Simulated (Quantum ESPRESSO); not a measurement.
# Single-point calculation of Ga₂O₃

System: Ga₂O₃ (5 atoms in the cell).
Method: Kohn-Sham DFT of a periodic cell, PBE, SSSP 1.3 efficiency PBE, no spin polarisation (Quantum ESPRESSO 7.5).

The structure was made by swapping elements on the sites of another compound; it need not be a known phase.

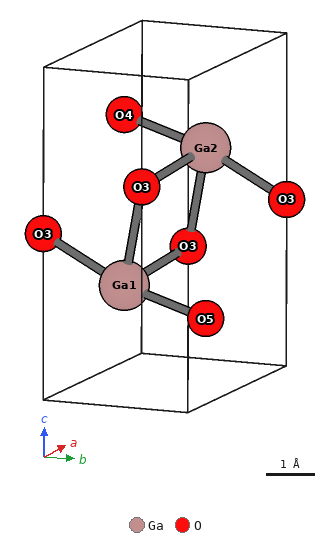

Figure 1. The structure (ball-and-stick view of the reduced cell, seen at an oblique angle; atoms are numbered from 1 in the order of the input). An atom can appear more than once, as a periodic image. Near neighbours in the periodic cell (some may lie outside the picture): Ga has 6 O at 2.06 to 2.31 Å; O has 6 Ga at 2.30 to 2.31 Å; O has 3 Ga at 2.06 to 2.07 Å.

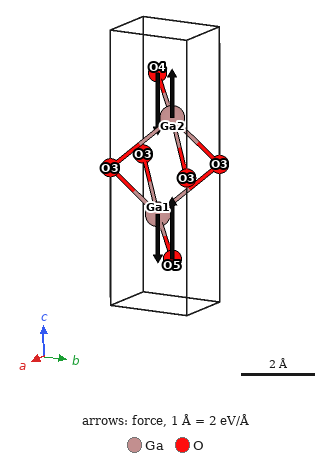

Figure 2. Forces on the atoms as black arrows (ball-and-stick view of the reduced cell, seen slightly off an axis; atoms are numbered from 1 in the order of the input). The largest act on O4, O5 (3.50 eV/Å); Ga1, Ga2 (2.76 eV/Å). The geometry is not a stationary point of this energy.

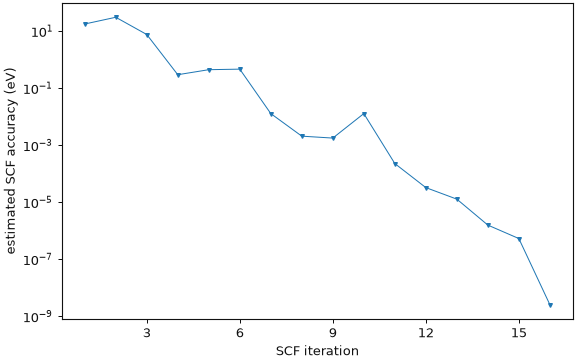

Figure 3. Convergence of the self-consistent field: estimated SCF accuracy against the iteration. The field takes 16 iterations in all.

These pictures come from the run below.

Input file
```
&CONTROL
  calculation = 'scf'
  prefix = 'pwscf'
  outdir = './tmp'
  pseudo_dir = './pseudo'
  tprnfor = .true.
  tstress = .true.
  disk_io = 'nowf'
/
&SYSTEM
  ibrav = 0
  nat = 5
  ntyp = 2
  ecutwfc = 70
  ecutrho = 560
  nbnd = 31
  occupations = 'smearing'
  smearing = 'fd'
  degauss = 0.00367493
/
&ELECTRONS
  conv_thr = 1d-09
  electron_maxstep = 120
  mixing_beta = 0.5
/
ATOMIC_SPECIES
Ga    69.7230 Ga.pbe-dn-kjpaw_psl.1.0.0.UPF
O     15.9990 O.pbe-n-kjpaw_psl.0.1.UPF
CELL_PARAMETERS angstrom
   2.6830187700   -1.5499431900    0.0000000000
   2.6830187700    1.5499431900    0.0000000000
  -0.0221418100    0.0000000000    7.6880715900
ATOMIC_POSITIONS crystal
Ga     0.6668480600    0.6668480600    0.3103706900
Ga     0.3331519400    0.3331519400    0.6896293100
O      0.0000000000    0.0000000000    0.5000000000
O      0.6681968600    0.6681968600    0.8236547200
O      0.3318031400    0.3318031400    0.1763452800
K_POINTS automatic
10 10 4 0 0 0
```

Command:
```bash
OMP_NUM_THREADS=1 pw.x -in pw.in > pw.out
```

Output
```
This program is part of the open-source Quantum ESPRESSO suite
     for quantum simulation of materials; please cite
         "P. Giannozzi et al., J. Phys.:Condens. Matter 21 395502 (2009);
         "P. Giannozzi et al., J. Phys.:Condens. Matter 29 465901 (2017);
         "P. Giannozzi et al., J. Chem. Phys. 152 154105 (2020);
          URL
     in publications or presentations arising from this work. More details at

     file Ga.pbe-dn-kjpaw_psl.1.0.0.UPF: wavefunction(s)  4S renormalized
     file O.pbe-n-kjpaw_psl.0.1.UPF: wavefunction(s)  2P renormalized
     Message from routine setup:
     using ibrav=0 with symmetry is DISCOURAGED, use correct ibrav instead

     G-vector sticks info
     --------------------
     sticks:   dense  smooth     PW     G-vecs:    dense   smooth      PW
     Sum        1333     661    211                96381    34175    5981

     Using Slab Decomposition

     bravais-lattice index     =            0
     lattice parameter (alat)  =       5.8554  a.u.
     unit-cell volume          =     431.5027 (a.u.)^3
     number of atoms/cell      =            5
     number of atomic types    =            2
     number of electrons       =        44.00
     number of Kohn-Sham states=           31
     kinetic-energy cutoff     =      70.0000  Ry
     charge density cutoff     =     560.0000  Ry
     scf convergence threshold =      1.0E-09
     mixing beta               =       0.5000
     number of iterations used =            8  plain     mixing
     Exchange-correlation= SLA  PW   PBX  PBC
                           (   1   4   3   4   0   0   0)

     celldm(1)=   5.855381  celldm(2)=   0.000000  celldm(3)=   0.000000
     celldm(4)=   0.000000  celldm(5)=   0.000000  celldm(6)=   0.000000

     crystal axes: (cart. coord. in units of alat)
               a(1) = (   0.865899  -0.500218   0.000000 )
               a(2) = (   0.865899   0.500218   0.000000 )
               a(3) = (  -0.007146   0.000000   2.481196 )

     reciprocal axes: (cart. coord. in units 2 pi/alat)
               b(1) = (  0.577434 -0.999564  0.001663 )
               b(2) = (  0.577434  0.999564  0.001663 )
               b(3) = ( -0.000000  0.000000  0.403031 )

     PseudoPot. # 1 for Ga read from file:
     Ga.pbe-dn-kjpaw_psl.1.0.0.UPF
     Pseudo is Projector augmented-wave + core cor, Zval = 13.0
     Generated using "atomic" code by A. Dal Corso  v.5.1
     Shape of augmentation charge: PSQ
     Using radial grid of 1205 points,  6 beta functions with:
                l(1) =   0
                l(2) =   0
                l(3) =   1
                l(4) =   1
                l(5) =   2
                l(6) =   2
     Q(r) pseudized with 0 coefficients

     PseudoPot. # 2 for O  read from file:
     O.pbe-n-kjpaw_psl.0.1.UPF
     Pseudo is Projector augmented-wave + core cor, Zval =  6.0
     Generated using "atomic" code by A. Dal Corso  v.5.0.99 svn rev. 10869
     Shape of augmentation charge: BESSEL
     Using radial grid of 1095 points,  4 beta functions with:
                l(1) =   0
                l(2) =   0
                l(3) =   1
                l(4) =   1
     Q(r) pseudized with 0 coefficients

     atomic species   valence    mass     pseudopotential
     Ga               13.00    69.72300     Ga( 1.00)
     O                 6.00    15.99900     O ( 1.00)

      4 Sym. Ops., with inversion, found

   Cartesian axes

     site n.     atom                  positions (alat units)
         1        Ga     tau(   1) = (   1.1526288   0.0000000   0.7700906  )
         2        Ga     tau(   2) = (   0.5720241   0.0000000   1.7111057  )
         3        O      tau(   3) = (  -0.0035729   0.0000000   1.2405982  )
         4        O      tau(   4) = (   1.1512967   0.0000000   2.0436491  )
         5        O      tau(   5) = (   0.5733561   0.0000000   0.4375473  )

     number of k points=   117  Fermi-Dirac smearing, width (Ry)=  0.0037

     Number of k-points >= 100: set verbosity='high' to print them.

     Dense  grid:    96381 G-vectors     FFT dimensions: (  45,  45, 120)

     Smooth grid:    34175 G-vectors     FFT dimensions: (  32,  32,  80)

     Initial potential from superposition of free atoms

     starting charge      43.9941, renormalised to      44.0000
     Starting wfcs are   30 randomized atomic wfcs +    1 random wfcs

     Self-consistent Calculation

     iteration #  1     ecut=    70.00 Ry     beta= 0.50
     Davidson diagonalization with overlap
     ethr =  1.00E-02,  avg # of iterations =  5.5

     total energy              =    -680.23290744 Ry
     estimated scf accuracy    <       1.33592935 Ry

     iteration #  2     ecut=    70.00 Ry     beta= 0.50
     Davidson diagonalization with overlap
     ethr =  3.04E-03,  avg # of iterations =  3.3

     total energy              =    -680.33723566 Ry
     estimated scf accuracy    <       2.25013193 Ry

     iteration #  3     ecut=    70.00 Ry     beta= 0.50
     Davidson diagonalization with overlap
     ethr =  3.04E-03,  avg # of iterations =  2.1

     total energy              =    -680.78624578 Ry
     estimated scf accuracy    <       0.56238426 Ry

     iteration #  4     ecut=    70.00 Ry     beta= 0.50
     Davidson diagonalization with overlap
     ethr =  1.28E-03,  avg # of iterations =  2.6

     total energy              =    -680.86013426 Ry
     estimated scf accuracy    <       0.02187506 Ry

     iteration #  5     ecut=    70.00 Ry     beta= 0.50
     Davidson diagonalization with overlap
     c_bands:  1 eigenvalues not converged
     c_bands:  1 eigenvalues not converged
     c_bands:  1 eigenvalues not converged
     ethr =  4.97E-05,  avg # of iterations = 11.6

     total energy              =    -680.94225645 Ry
     estimated scf accuracy    <       0.03305271 Ry

     iteration #  6     ecut=    70.00 Ry     beta= 0.50
     Davidson diagonalization with overlap
     ethr =  4.97E-05,  avg # of iterations =  1.1

     total energy              =    -680.93981939 Ry
     estimated scf accuracy    <       0.03471008 Ry

     iteration #  7     ecut=    70.00 Ry     beta= 0.50
     Davidson diagonalization with overlap
     ethr =  4.97E-05,  avg # of iterations =  1.1

     total energy              =    -680.94050819 Ry
     estimated scf accuracy    <       0.00093132 Ry

     iteration #  8     ecut=    70.00 Ry     beta= 0.50
     Davidson diagonalization with overlap
     ethr =  2.12E-06,  avg # of iterations =  7.9

     total energy              =    -680.94133824 Ry
     estimated scf accuracy    <       0.00015321 Ry

     iteration #  9     ecut=    70.00 Ry     beta= 0.50
     Davidson diagonalization with overlap
     ethr =  3.48E-07,  avg # of iterations =  5.1

     total energy              =    -680.94124050 Ry
     estimated scf accuracy    <       0.00013009 Ry

     iteration # 10     ecut=    70.00 Ry     beta= 0.50
     Davidson diagonalization with overlap
     ethr =  2.96E-07,  avg # of iterations =  6.0

     total energy              =    -680.94121956 Ry
     estimated scf accuracy    <       0.00093375 Ry

     iteration # 11     ecut=    70.00 Ry     beta= 0.50
     Davidson diagonalization with overlap
     ethr =  2.96E-07,  avg # of iterations =  5.0

     total energy              =    -680.94129225 Ry
     estimated scf accuracy    <       0.00001671 Ry

     iteration # 12     ecut=    70.00 Ry     beta= 0.50
     Davidson diagonalization with overlap
     ethr =  3.80E-08,  avg # of iterations =  4.8

     total energy              =    -680.94129607 Ry
     estimated scf accuracy    <       0.00000242 Ry

     iteration # 13     ecut=    70.00 Ry     beta= 0.50
     Davidson diagonalization with overlap
     ethr =  5.51E-09,  avg # of iterations =  3.1

     total energy              =    -680.94129677 Ry
     estimated scf accuracy    <       0.00000096 Ry

     iteration # 14     ecut=    70.00 Ry     beta= 0.50
     Davidson diagonalization with overlap
     ethr =  2.18E-09,  avg # of iterations =  1.7

     total energy              =    -680.94129674 Ry
     estimated scf accuracy    <       0.00000012 Ry

     iteration # 15     ecut=    70.00 Ry     beta= 0.50
     Davidson diagonalization with overlap
     ethr =  2.68E-10,  avg # of iterations =  5.2

     total energy              =    -680.94129676 Ry
     estimated scf accuracy    <       0.00000004 Ry

     iteration # 16     ecut=    70.00 Ry     beta= 0.50
     Davidson diagonalization with overlap
     ethr =  8.16E-11,  avg # of iterations =  4.1

     End of self-consistent calculation

     Number of k-points >= 100: set verbosity='high' to print the bands.

     the Fermi energy is     6.0350 ev

!    total energy              =    -680.94129677 Ry
     total all-electron energy =     -8227.811294 Ry
     estimated scf accuracy    <          1.9E-10 Ry
     smearing contrib. (-TS)   =      -0.00000000 Ry
     internal energy E=F+TS    =    -680.94129677 Ry

     The total energy is F=E-TS. E is the sum of the following terms:
     one-electron contribution =    -266.86955908 Ry
     hartree contribution      =     173.33397819 Ry
     xc contribution           =     -98.63333230 Ry
     ewald contribution        =    -236.86701738 Ry
     one-center paw contrib.   =    -251.90536621 Ry

     convergence has been achieved in  16 iterations

     Forces acting on atoms (cartesian axes, Ry/au):

     atom    1 type  1   force =    -0.00072449   -0.00000000   -0.10725576
     atom    2 type  1   force =     0.00072449    0.00000000    0.10725576
     atom    3 type  2   force =     0.00000000    0.00000000    0.00000000
     atom    4 type  2   force =    -0.00091402   -0.00000000   -0.13610151
     atom    5 type  2   force =     0.00091402   -0.00000000    0.13610151

     Total force =     0.245066     Total SCF correction =     0.000027

     Computing stress (Cartesian axis) and pressure

          total   stress  (Ry/bohr**3)                   (kbar)     P=     -190.54
  -0.00116380   0.00000000  -0.00000895         -171.20        0.00       -1.32
   0.00000000  -0.00116249   0.00000000            0.00     -171.01        0.00
  -0.00000895  -0.00000000  -0.00155951           -1.32       -0.00     -229.41

=------------------------------------------------------------------------------=
   JOB DONE.
=------------------------------------------------------------------------------=
```

Results in brief

```tsv
quantity	value
outcome	converged
space group (tolerance 0.01 Å)	C2/m (12)
electrons treated	44
free energy	−9264.6783 eV
Fermi energy	6.035 eV
gap on the k-point mesh	1.46 eV
pressure	−19.05 GPa
largest force (length of the vector)	3.499 eV/Å
hardware	1 thread of Arm Neoverse V1, 112 GiB of memory available, shared host
wall time	7.7 min
peak memory	0.61 GiB
```

The cell is under a tension of 19.1 GPa at this level, so it is not at its volume of zero pressure.
